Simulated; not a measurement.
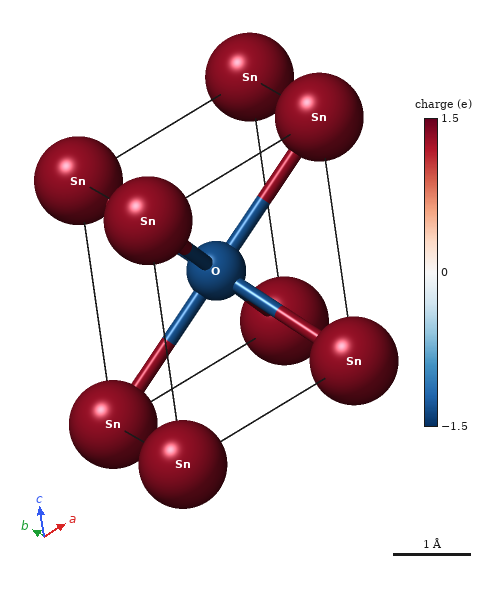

The crystal in a ball-and-stick representation, seen slightly off an axis. The wireframe shows the simulation cell. The atoms of this SnO cell are coloured by their Bader charge.

Theory: DFT, PAW plane waves, PBE. Numerical settings: 420 eV cutoff, a 9×9×9 sampling of the Brillouin zone, cold smearing of 0.011 eV, no spin polarisation. The pressure of the cell is 22 GPa.

Question: Give the charges by element.

Answer: Most positive: Sn; most negative: O. Charges: about Sn +1.3 e; O -1.3 e. The transfer is large, as in an ionic solid.

The geometry is that of a generated cell, made by putting these elements into a known structure type (the compound may or may not exist in this form), without relaxation. It went into a calculation with the program.

At this level of theory the cell isn't at rest (compressed, at 22 GPa), so its distances can differ from those at equilibrium, the more so the softer the solid.

Run time: the run behind this (2 atoms in its input) took 19 s on one thread (processor not recorded). The program was a development build.
